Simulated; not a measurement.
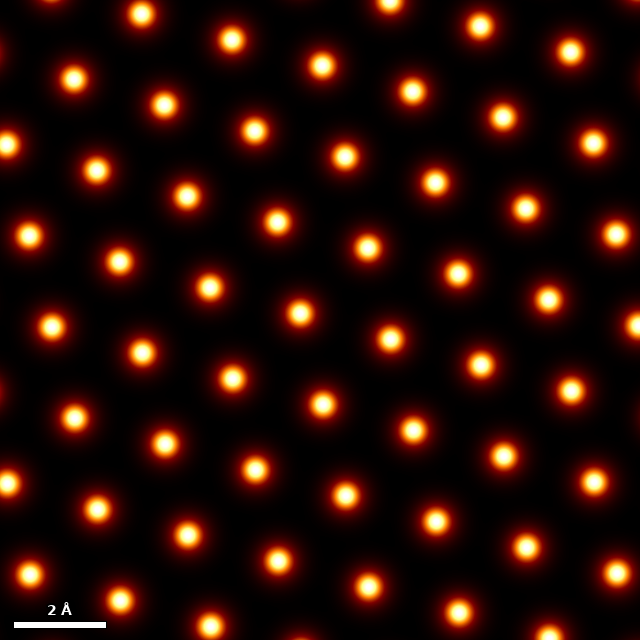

Map of the projected electrostatic potential of a crystal. Computed as the sum of neutral-atom potentials (tabulated electron scattering factors, B = 0.3 Å²) projected along the beam and smoothed by 0.25 Å; brighter is more positive.

### Give the net of the columns and its spacings.

The pattern repeats on a hexagonal net with a repeat of 2.1 Å.

### What is the plane group of the image?

p6mm: sixfold points with mirror lines through them.

### How many columns does the smallest repeating cell hold, and how many levels of brightness?

1 column in the primitive cell of 3.7 Å², all of one brightness.

The crystal is Tb (Fm-3m, No. 225) seen along [111]. Structure used: the end point of a relaxation at fixed volume with the program, DFT PBE, scalar-relativistic, plane waves, PAW; the starting structure was generated, so it need not be a known form of this composition.

Timing: the PBE fixed-volume relaxation behind this (2 atoms in its input) needed 46 s (wall time) on 2 threads (processor not recorded). The program was a development build.
